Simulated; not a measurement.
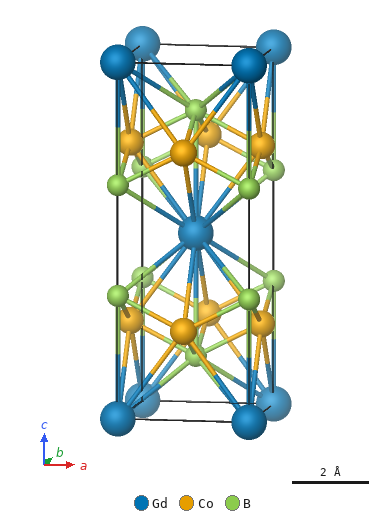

The figure gives a ball-and-stick picture of the atoms, viewed slightly off an axis. The conventional unit cell is outlined; an atom on or near a face, edge or corner is repeated at each equivalent position.

GdCo₂B₂, ThCr₂Si₂ type, space group I4/mmm (No. 139), a = 3.555 Å, b = 3.555 Å, c = 9.586 Å, α = 90.00°, β = 90.00°, γ = 90.00°. Provenance: a structure type known for this compound. Earlier steps of the study may have refined or changed the cell and positions. A calculation with the program used it as input.

This one geometry was computed with an electronic-structure code (DFT, plane waves, PAW) at four levels of theory: PBE with spin-orbit coupling, LDA, r2SCAN and PBEsol.

Which level gives the highest pressure at this volume, and what does that say about its equilibrium volume?

Highest: PBE with spin-orbit coupling (-0.1 GPa), which points to the largest equilibrium volume. Lowest, with the smallest volume: LDA (-11.2 GPa). Levels within 0.5 GPa of each other can't be told apart.

How does the band gap change with the level of theory?

All levels give a metal.

Collect the results in a table.

| level | cutoff (eV) | k-mesh of the run's cell | gap (eV) | pressure (GPa) | absolute moment (μB/atom) |
| --- | --- | --- | --- | --- | --- |
| PBE with spin-orbit coupling | 420 | 12×12×12 | metal | -0.1 | 1.43 |
| LDA | 420 | 12×12×12 | metal | -11.2 | 1.42 |
| r2SCAN | 500 | 12×12×12 | metal | -3.0 | 1.49 |
| PBEsol | 420 | 12×12×12 | metal | -6.1 | 1.43 |

Gaps are taken on the k-mesh, the band path or extra points of each run.

Wall times with 5 atoms in the input: PBEsol single point, 16 s; LDA single point, 18 s; r2SCAN single point, 64 s; PBE single point with spin-orbit coupling, 3 min. They ran on 4 threads of Arm Neoverse V2. Launch command: `dft run input.yaml --threads 4 --pin off --max-ram 8192MiB --backend cpu --events-out ev --progress --plain --runs-dir out`. This isn't a like-for-like benchmark. The hosts were shared, and the program was a development build.
